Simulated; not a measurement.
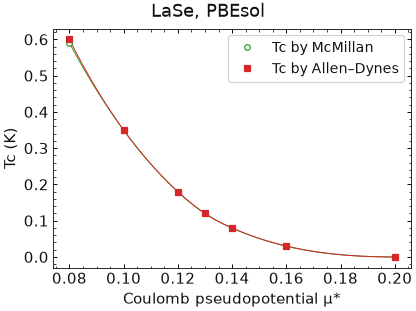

The picture above shows the Tc by McMillan and Tc by Allen–Dynes against Coulomb pseudopotential μ* for LaSe, space group Fm-3m (No. 225) (cell built by us, not taken from a database).

Structure:
```xyz
2
Lattice="0.0000 3.0098 3.0098 3.0098 0.0000 3.0098 3.0098 3.0098 0.0000" Properties=species:S:1:pos:R:3 pbc="T T T"
La    3.0098    3.0098    3.0098
Se    0.0000    0.0000    0.0000
```

Method: plane-wave density functional theory, PAW datasets, Methfessel-Paxton smearing 0.2 eV: electron-phonon coupling from a displaced supercell and closed forms of the transition temperature against the Coulomb pseudopotential; spin fluctuations left out. Level: PBEsol, no spin polarisation.

```tsv
setting	value
PAW set	soft_2
wave cutoff	420 eV
k mesh	10×10×10
supercell	(2, 2, 2)
fine mesh	20×20×20
```

> What does the Tc by McMillan do across the range?

It falls from 0.59 K at Coulomb pseudopotential μ* 0.08 to 0.00 K at 0.20.

> What does the Tc by Allen–Dynes do across the range?

It falls from 0.60 K at Coulomb pseudopotential μ* 0.08 to 0.00 K at 0.20.

Caveats: no spin-orbit coupling, which matters for these elements; not converged in the fine mesh; small supercell, couplings not converged in it.

The computed values:

```tsv
Coulomb pseudopotential μ*	Tc by McMillan (K)	Tc by Allen–Dynes (K)
0.08	0.59	0.60
0.10	0.35	0.35
0.12	0.18	0.18
0.13	0.12	0.12
0.14	0.08	0.08
0.16	0.03	0.03
0.20	0.00	0.00
```

Timing: the PBEsol phonon run behind this needed 62 s (wall time) on 8 threads of Arm Neoverse V2, with a peak memory of 3 GiB. The command was `dft run input.yaml --threads 8 --pin off --max-ram 15360MiB --backend cpu --events-out ev --progress --plain --runs-dir out`. The host was shared, so the time is rough. The program was a development build.
